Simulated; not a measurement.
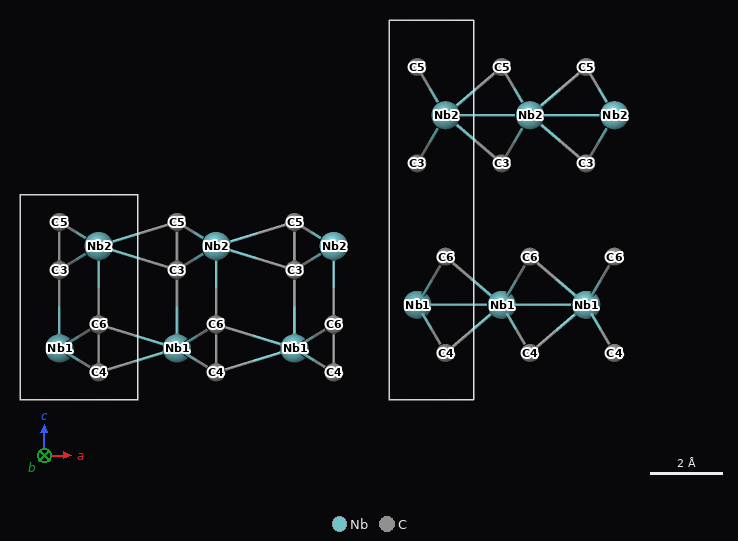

Two geometries of crystalline NbC₂ (a generated structure, set up in P6_3/mmc) (coarse preliminary run), drawn at one scale. One is the start of a relaxation, the other its converged end. Style: ball-and-stick. Shown: the cell of the calculation, repeated 3 × 1 × 1 with one cell outlined, along the b axis.

Method: DFT PBE, scalar-relativistic, plane waves, PAW. (plane-wave cutoff 420 eV; k-point mesh 6 × 6 × 2; occupations gaussian; smearing width 0.1 eV; no spin polarisation; cell and atoms relaxed; force threshold 0.04 eV/Å; at most 70 steps)

> Which of the two is the end point?

The left one is the relaxed one. The largest moves relative to the cell, 0.057 Å, are those of C3, C4, C5 and C6. C5 goes along −c. Nb stays in place. The volume changes by +4.7 %, with a = b 2.733 → 3.804 Å (+39.2 %), c 10.627 → 5.741 Å (−46.0 %). Near-neighbour distances that change, for instance: Nb1–C3 3.964 → 2.199 Å, C3–C5 2.699 → 1.343 Å, Nb1–Nb1 2.733 → 3.804 Å, Nb1–C4 2.076 → 2.296 Å. New near contacts form: C3–C5 (2.70 → 1.34 Å), C4–C6 (2.70 → 1.34 Å), Nb1–C3 (3.96 → 2.20 Å), Nb1–C5 (3.96 → 2.20 Å). Among the angles between lasting bonds that change: Nb1–C4–Nb1 82.3° → 111.8°, C4–Nb1–C4 82.3° → 111.8°, C4–Nb1–C6 135.3° → 122.9°. The space group stays P6_3/mmc (No. 194). After 20 accepted moves (23 points after the start) the energy has fallen by 11.811 eV per cell of the calculation. Largest force component: 0.76 eV/Å at the start, 0.0028 eV/Å at the end. The pressure goes from 46.06 to 0.26 GPa. The line search rejected the trial step at point 6 of the run, counted from 0. At 2 points the geometry stayed and the basis and grid were re-selected for the new cell (energy shift of 1.265 eV per cell of the calculation at most each time).

Limits of the set-up: the k-point mesh may be coarse for a cell with partly filled bands.

Time and hardware: the PBE cell relaxation behind this (6 atoms in its input) needed 14 s on one thread of AMD EPYC 9R45 (Zen 5), with a peak memory of 0.4 GiB. The command was `dft run input.yaml --threads 1 --pin off --max-ram 2560MiB --backend cpu --events-out ev --progress --plain --runs-dir out`. The host was shared with other jobs. The program was a development build.
